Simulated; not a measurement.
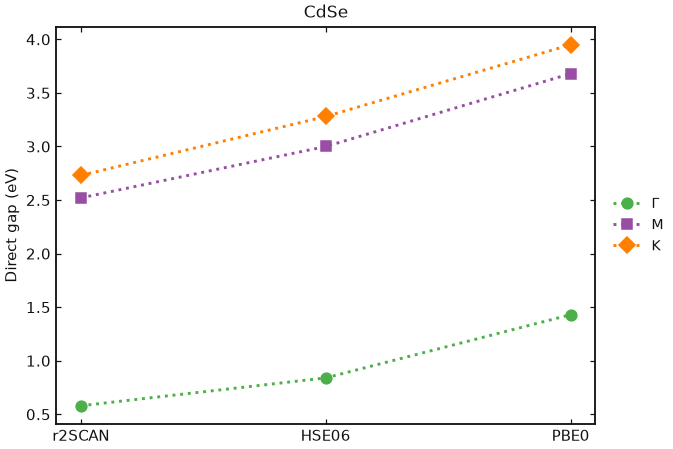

Direct gap at each named k point, by several methods on one cell of NiAs-type CdSe, space group P6_3/mmc (No. 194), 4 atoms in the cell, relaxed with r2SCAN; a = 4.019 Å, c = 6.659 Å (hexagonal axes). All runs are without spin-orbit coupling and carry no moments. The smallest gap is indirect or lies off these points.

**Does PBE0 open these direct gaps by one amount over r2SCAN?**

The shifts are +0.85 eV at Γ, +1.16 eV at M and +1.22 eV at K, and at points that aren't plotted +1.00 eV (A), +1.17 eV (L) and +1.28 eV (H): over the named points that both runs hold, a spread of 0.43 eV on a mean of 1.11 eV, so one shift doesn't describe them.

**How do the methods rank at Γ?**

From low to high: r2SCAN 0.58, HSE06 0.84, PBE0 1.43 eV.

```csv
method,program,Γ (eV),M (eV),K (eV)
r2SCAN,unnamed code,0.58,2.52,2.73
HSE06,unnamed code,0.84,3.00,3.28
PBE0,unnamed code,1.43,3.68,3.95
```

Settings. r2SCAN: built-in PAW set, 12×12×4 k mesh, 500 eV cutoff, Fermi-Dirac smearing of 0.02 eV. HSE06: built-in PAW set, 6×6×4 k mesh, 420 eV cutoff, Fermi-Dirac smearing of 0.02 eV. PBE0: built-in PAW set, 6×6×4 k mesh, 420 eV cutoff, fixed occupations.

These are three of the 5 methods that were run on this cell. Spin-orbit coupling is left out, which matters for Se. The PAW data sets were made with another functional. The usual form of CdSe is wurtzite or zincblende. HSE06 and PBE0: the k mesh is thin for exact exchange. LDA, GGA and most meta-GGA functionals understate gaps. Over all k points computed the smallest gap is 0.55 eV in r2SCAN, 0.80 eV in HSE06 and 1.38 eV in PBE0, from the valence top at a point off the named ones to the conduction bottom at Γ.

Wall times with 4 atoms in the input: r2SCAN single point, 17 s; PBE0 single point, 5.7 min; HSE06 single point, 5.7 min. They ran on 2 threads of Intel Xeon Platinum 8259CL (Skylake/Cascade Lake). Launch command: `dft run input.yaml --threads 2 --pin off --max-ram 2211MiB --backend cpu --events-out ev --progress --plain --runs-dir out`. The times give a sense of scale, and aren't a controlled comparison. The hosts were shared with other jobs. The program was a development build.
